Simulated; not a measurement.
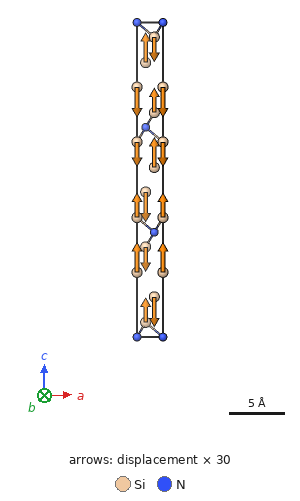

A relaxation of solid Si$_{4}$N (a generated structure, set up in R-3m). The starting structure is drawn; orange arrows show the displacements (the part carried along by the change of the cell is left out), magnified 30 times.

The picture is a ball-and-stick view of the conventional cell (3 times the calculation's cell), seen along the b axis. Lengths and directions refer to the drawn axes.

These are results of DFT PBE, scalar-relativistic, plane waves, PAW, not measurements. Set-up: plane-wave cutoff 420 eV; k-point mesh 18 × 18 × 18; occupations gaussian; smearing width 0.1 eV; no spin polarisation; cell and atoms relaxed; force threshold 0.01 eV/Å; at most 80 steps.

Q: Which element moves most?

A: Silicon: up to 0.093 Å, against 0.000 Å for nitrogen.

Q: What did the optimiser do to the structure, and how much energy did it gain?

A: The largest moves relative to the cell, 0.093 Å, are those of Si atoms. N stays in place. The volume changes by −0.7 %, with a = b 2.739 → 2.835 Å (+3.5 %), c 28.767 → 26.663 Å (−7.3 %). Some distances before and after: N–Si 2.072 → 2.102 Å. Bond angles that change, for instance: Si–N–Si 82.7° → 84.8°, N–Si–N 82.7° → 84.8°, Si–N–Si 97.3° → 95.2°. The space group stays R-3m (No. 166). Over 6 accepted moves (9 points after the start) the energy falls by 30.9 meV per atom. The largest force component goes from 0.21 to 0.00018 eV/Å. Pressure: 0.17 GPa at the start and 0.01 GPa at the end. The line search rejected the trial step at point 3 of the run, counted from 0. The SCF was repeated twice at an unchanged geometry on a basis and grid sized afresh for the cell, which shifted the energy by 0.6 meV per atom at most. The run took 8.2 min on 1 thread of Intel(R) Xeon(R) Processor @ 2.70GHz (shared host), peak memory 0.8 GiB.
